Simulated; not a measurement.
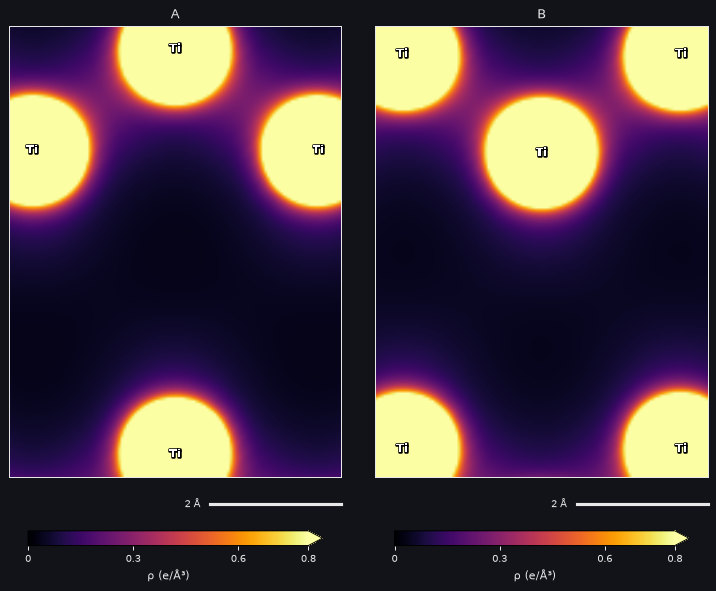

Ti. The valence pseudo-density of two cells that differ in size, on the (11̄0) plane of each (indices in the axes of the calculation cell), at one length scale and on one colour scale; one has 27.4 and the other 29.6 Å³ an atom.

Theory: DFT, PBE, plane waves (420 eV) with PAW, scalar-relativistic.

The density is the valence pseudo-density of a PAW calculation; it isn't the true density close to the nuclei.

The larger cell:

```cif
data_structure
_symmetry_space_group_name_H-M 'P 1'
_symmetry_Int_Tables_number 1
_cell_length_a 4.3755
_cell_length_b 4.3755
_cell_length_c 4.3755
_cell_angle_alpha 60.000
_cell_angle_beta 60.000
_cell_angle_gamma 60.000
_cell_volume 59.23
loop_
_atom_site_label
_atom_site_type_symbol
_atom_site_fract_x
_atom_site_fract_y
_atom_site_fract_z
_atom_site_occupancy
Ti1 Ti 0.12500 0.12500 0.12500 1
Ti2 Ti 0.87500 0.87500 0.87500 1
```

The smaller cell: a = 4.265 Å, b = 4.265 Å, c = 4.265 Å, α = 60.00°, β = 60.00°, γ = 60.00°.

Which panel shows the smaller cell, and what does the compression change?

Panel B is the smaller cell, by 7 % in volume. From the larger cell to the smaller, the shortest Ti–Ti contact goes from 2.68 to 2.61 Å, and the density at its midpoint from 0.27 to 0.28 e/Å³, the ELF there from 0.45 to 0.40; the pressure goes from −1.6 to 0.0 GPa; the largest moment (Ti) goes from 1.8 to 1.6 μB.

Of two timed runs behind this (PBE equation of state; inputs of 2 atoms), the shorter took 3.9 s of wall time and the longer 4.1 s, on 2 threads of Arm Neoverse V1. Launch command: `dft run input.yaml --threads 2 --pin off --max-ram 6144MiB --backend cpu --events-out ev --progress --plain --runs-dir out`. The hosts were shared with other jobs. The program was a development build.
